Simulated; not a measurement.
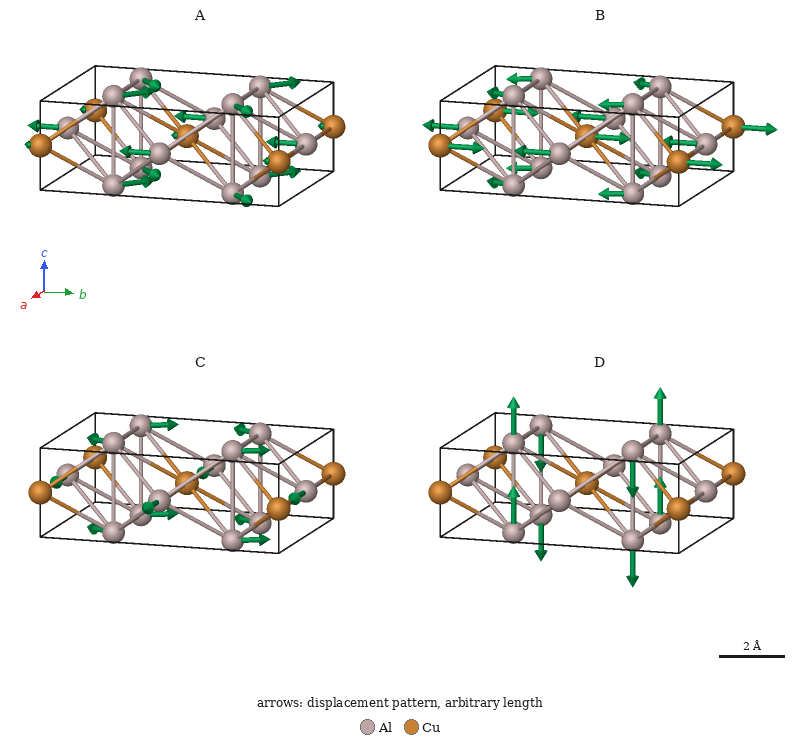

Four optical modes of crystalline Al₃Cu (a generated structure) at the zone centre, in no order. The green arrows give the relative displacements of the atoms. Style: ball-and-stick. Shown: the conventional cell (2 times the calculation's cell), slightly off an axis. Lengths and directions refer to the drawn axes.

Method: DFT PBE, scalar-relativistic, plane waves, PAW. Settings: plane-wave cutoff 420 eV; k-point mesh 10 × 10 × 16; occupations fermi dirac; smearing width 0.15 eV; no spin polarisation.

The frequencies depend somewhat on the k-mesh and the smearing.

Order them from the lowest to the highest frequency (imaginary ones first).

Answer. B (128 cm⁻¹), D (149 cm⁻¹), A (272 cm⁻¹), C (322 cm⁻¹). B, B₂u: The kinetic energy is shared as Cu 53 %, Al 47 %. D, A_u: The Al (2c) and Cu atoms stay at rest; all motion is along c; atoms of one kind move against one another, with no net shift of their sublattice. A, B₂u: The kinetic energy is shared as Al 97 %, Cu 3 %. C, B₃u: The kinetic energy is shared as Al 98 %, Cu 2 %. The crystal is metallic in this run.

Run time: the PBE phonon run behind this took 6.4 min of wall time on one thread of Arm Neoverse V2, with a peak memory of 1.7 GiB. Launch command: `dft run input.yaml --threads 1 --pin off --max-ram 3072MiB --backend cpu --events-out ev --progress --plain --runs-dir out`. The host was shared, and the program was a development build.
